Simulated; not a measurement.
Structure of Sb:

```cif
data_structure
_symmetry_space_group_name_H-M 'P 1'
_symmetry_Int_Tables_number 1
_cell_length_a 3.1090
_cell_length_b 3.1090
_cell_length_c 3.1090
_cell_angle_alpha 90.000
_cell_angle_beta 90.000
_cell_angle_gamma 90.000
_cell_volume 30.05
loop_
_atom_site_label
_atom_site_type_symbol
_atom_site_fract_x
_atom_site_fract_y
_atom_site_fract_z
_atom_site_occupancy
Sb1 Sb 0.00000 0.00000 0.00000 1
```

Basis of the simulation: coordinates from a relaxation with DFT PBE, scalar-relativistic, plane waves, PAW; the starting structure was generated, so it need not be a known form of this composition.

**Predict radii and indices of the first 6 visible rings (3 % of the strongest or more) for λ = 0.4959 Å and a flat detector at 160 mm.**

| ring | radius | 2θ (°) | d (Å) | hkl |
| --- | --- | --- | --- | --- |
| 1 | 25.8 mm | 9.15 | 3.11 | 100 |
| 2 | 36.8 mm | 12.95 | 2.20 | 110 |
| 3 | 45.5 mm | 15.88 | 1.795 | 111 |
| 4 | 53.1 mm | 18.36 | 1.554 | 200 |
| 5 | 60.0 mm | 20.55 | 1.390 | 210 |
| 6 | 66.4 mm | 22.53 | 1.269 | 211 |

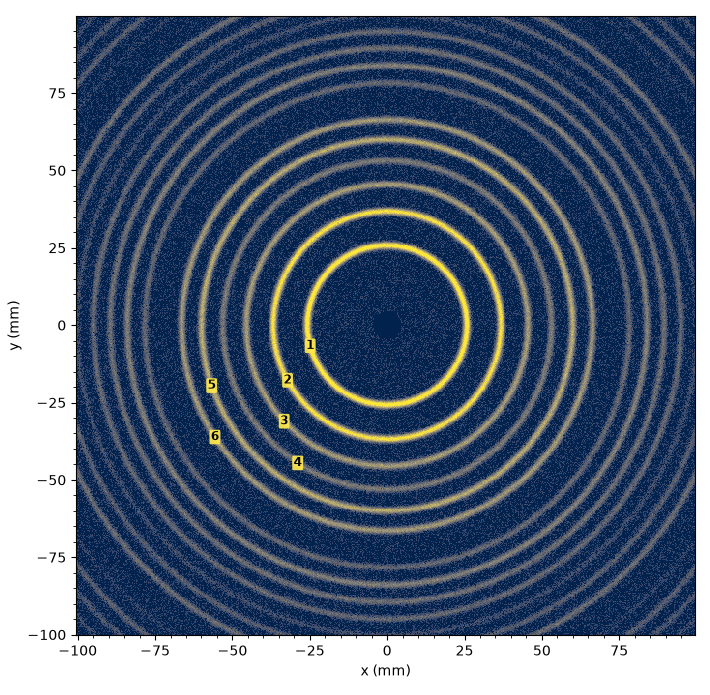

Simulated X-ray powder rings on a flat area detector normal to the beam: λ = 0.4959 Å, sample-to-detector distance 160 mm, axes in mm from the beam centre, for a fine-grained powder without texture. Kinematic intensities with B = 0.5 Å² for all atoms, without absorption; brightness goes as intensity to the power 0.4, clipped at the top, with counting noise. Reflections closer than the ring width show as one ring. The numbers mark the rings of the table.

The PBE cell relaxation behind this took 13 s on one thread (processor not recorded). The program was a development build.
